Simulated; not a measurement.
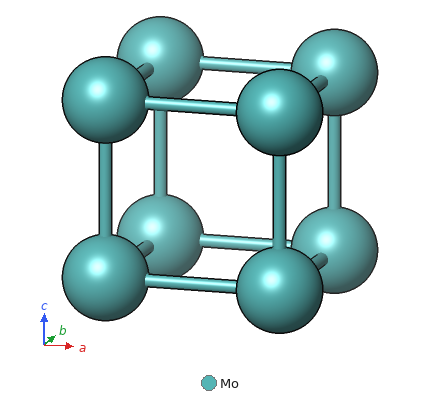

Mo (Pm-3m, No. 221): the end point of a relaxation with DFT, PBEsol, plane waves (420 eV) with PAW, scalar-relativistic; the starting structure was generated, so it need not be a known form of this composition.

```xyz
1
Lattice="2.5747 0.0000 0.0000 0.0000 2.5747 0.0000 0.0000 0.0000 2.5747" Properties=species:S:1:pos:R:3 pbc="T T T"
Mo    0.0000    0.0000    0.0000
```

Q: What will an integrated-DPC-like image along [111] show? Simulated as the projected potential of neutral atoms (B = 0.5 Å²) blurred by a 0.86 Å probe, the thin-sample limit of integrated differential phase contrast. Shot noise was added.

A: The columns repeat on a hexagonal net with a repeat of 2.10 Å (plane group p6mm). All columns are alike (Mo). The shortest distance between visible columns is 2.10 Å in projection. Along the beam the structure repeats every 4.46 Å (by the cell; the image doesn't show it).

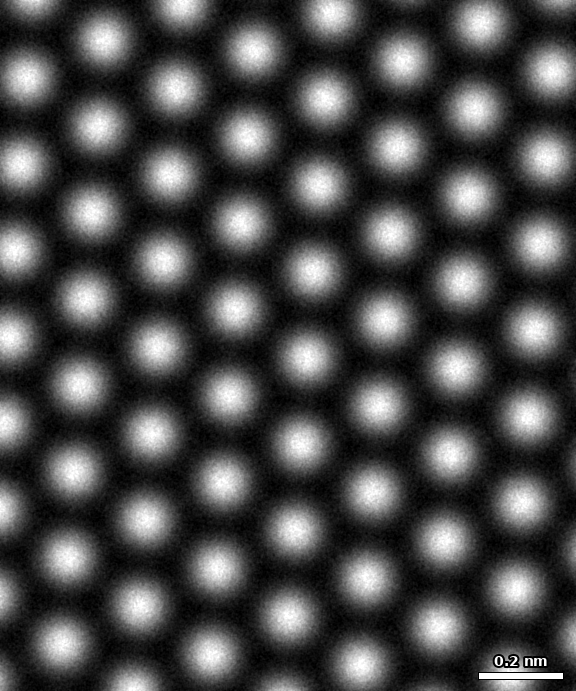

The simulated image.

Timing: the PBEsol relaxation behind this took 1.9 s of wall time on 2 threads of Arm Neoverse V2. The host was shared with other jobs. The program was a development build.
